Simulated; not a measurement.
Input of the run:

```
crystal:
  lattice:
    - [3.0601290724, 0.0, 0.0]
    - [-1.5300645362, 2.6501495155, 0.0]
    - [0.0, 0.0, 10.8143406642]
  atoms:
    - { symbol: Cu, position: [0.6666666667, 0.3333333333, 0.0] }
    - { symbol: B, position: [0.0, 0.0, 0.5970179305] }
    - { symbol: B, position: [0.0, 0.0, 0.4029820695] }
    - { symbol: O, position: [0.3333333333, 0.6666666667, 0.0] }
    - { symbol: O, position: [0.3333333333, 0.6666666667, 0.5] }
    - { symbol: O, position: [0.3333333333, 0.6666666667, 0.6610665762] }
    - { symbol: O, position: [0.3333333333, 0.6666666667, 0.3389334238] }
basis:
  ecutwfc: 420
kpoints:
  mp_grid: { grid: [12, 12, 4] }
  band_path:
    path:
      - [[0.0, 0.0, 0.0], [0.5, 0.0, 0.0], [0.33333333, 0.33333333, 0.0], [0.0, 0.0, 0.0], [0.0, 0.0, 0.5], [0.5, 0.0, 0.5], [0.33333333, 0.33333333, 0.5], [0.0, 0.0, 0.5]]
      - [[0.5, 0.0, 0.5], [0.5, 0.0, 0.0]]
      - [[0.33333333, 0.33333333, 0.5], [0.33333333, 0.33333333, 0.0]]
    npoints: 14
hamiltonian:
  xc: pbe
scf:
  occupations: { method: gaussian, width: 0.1 }
  n_extra_bands: 17
output:
  forces: true
  stress: true
  eigenvalues: true
  populations: true
  dos: { projected: true, de: 0.02, nscf_kmesh: { grid: [15, 15, 5] } }
  bader: true
  write_density: true
  write_potential: true
  elf: true
  volumetric_format: npy
```

Command:
```bash
dft run input.yaml --threads 1 --pin off --max-ram 2560MiB --backend cpu --events-out ev --progress --plain --runs-dir out
```

What Bader charges does it give?

The Bader charges are B +1.13 e, Cu +1.03 e and O from −1.04 to −0.55 e. Summed over the cell, B gives up most (2.3 e) and O takes most (3.3 e). The charges of the O atoms differ by up to 0.49 e, so they sit on unlike sites. Cu has the largest basins, 16.6 Å³ on average, and B the smallest, 6.7 Å³.

The structure is an invented one, so it need not be a known or stable phase.

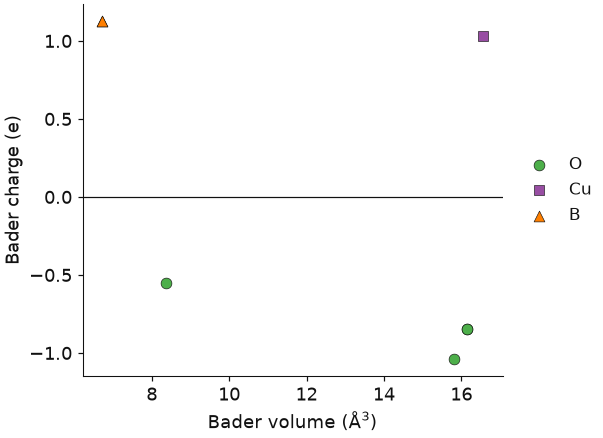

Bader charges of the atoms (positive: electrons lost), against the volumes of their basins.

The PBE single point behind this (7 atoms in its input) needed 1.8 min of wall time on one thread of AMD EPYC 7B13 (Zen 3), with a peak memory of 0.6 GiB. The host was shared, and the program was a development build.
